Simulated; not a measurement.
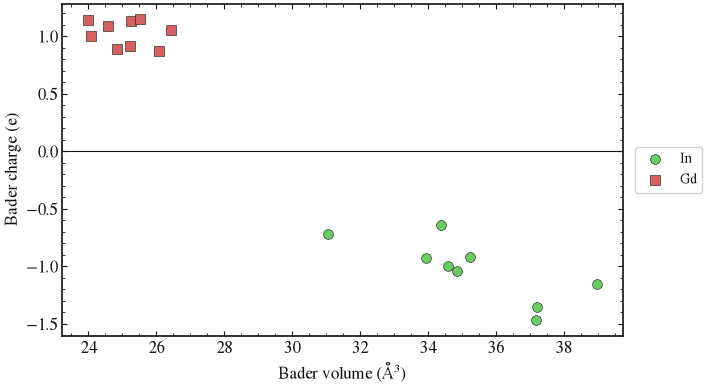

Bader charges of the atoms (positive: electrons lost), against the volumes of their basins. System: GdIn (amorphous cell), 18 atoms in the cell. Method: DFT PBE, scalar-relativistic, plane waves, PAW, spin-polarised, 2×2×2 k mesh, 420 eV cutoff, Gaussian smearing of 0.05 eV.

The Bader charges are Gd from +0.87 to +1.15 e and In from −1.47 to −0.64 e. Electrons move from Gd to In, 9.2 e a cell. The charges of the In atoms differ by up to 0.83 e, so they sit on unlike sites. In has the largest basins, 35.3 Å³ on average, and Gd the smallest, 25.1 Å³.

The run may have settled in a state above the lowest, so this need not be the ground state. The atoms aren't at rest in this cell (largest force 0.7 eV/Å), so the relaxed material can differ. Spin-orbit coupling is left out, which matters for Gd.

The PBE single point behind this (18 atoms in its input) took 65 s (wall time) on 8 threads of Arm Neoverse V2, with a peak memory of 4.9 GiB. The host was shared, so the time is rough. The program was a development build.
